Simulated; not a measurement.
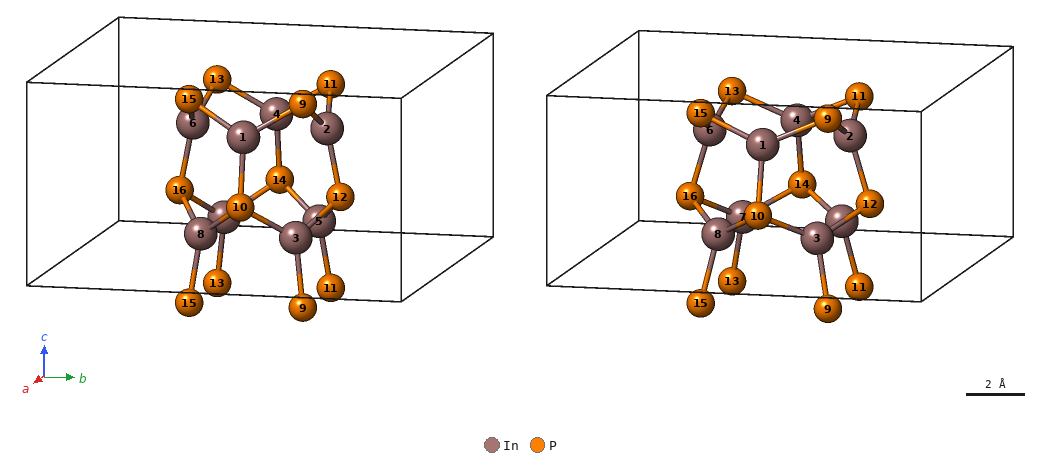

Two geometries of a wire of composition InP, drawn at one scale. One is the start of a relaxation, the other its converged end. Style: ball-and-stick. Shown: the cell of the calculation, with the vacuum cut short, slightly off an axis.

Method: DFT PBEsol, scalar-relativistic, plane waves, PAW. (plane-wave cutoff 420 eV; k-point mesh 1 × 1 × 7; occupations gaussian; smearing width 0.05 eV; no spin polarisation; cell relaxed at fixed a, b, alpha, beta, gamma; force threshold 0.02 eV/Å; at most 45 steps)

Question: Which one is relaxed?

Answer: The right one is the relaxed one. Case: (4,0) tube. The largest moves relative to the centre of the atoms, 0.35 Å, are those of 8 atoms (P9, P10, P11, P12 and others). Largest moves by element: P 0.35 Å, In 0.13 Å. Along the periodic axis the drawn cell goes c 7.226 → 6.754 Å (−6.5 %). Near-neighbour distances that change, for instance: In1–P15 2.403 → 2.505 Å, In1–P10 2.455 → 2.496 Å. Bond angles that change, for instance: P10–In8–P16 116.7° → 132.3°, In1–P10–In3 113.3° → 102.2°, P10–In8–P15 121.4° → 113.8°. Over 4 accepted moves (5 points after the start) the energy falls by 1.863 eV per cell of the calculation. The largest force component goes from 1.5 to 0.015 eV/Å. At 1 point the geometry stayed and the basis and grid were re-selected for the new cell (energy shift of 4.7 meV per cell of the calculation at most each time).

Time and hardware: the PBEsol cell relaxation behind this (16 atoms in its input) needed 93 s of wall time on 4 threads of Intel Xeon Platinum 8488C (Sapphire Rapids), with a peak memory of 2.6 GiB. Command: `dft run input.yaml --threads 4 --pin off --max-ram 11264MiB --backend cpu --events-out ev --progress --plain --runs-dir out`. The host was shared with other jobs. The program was a development build.
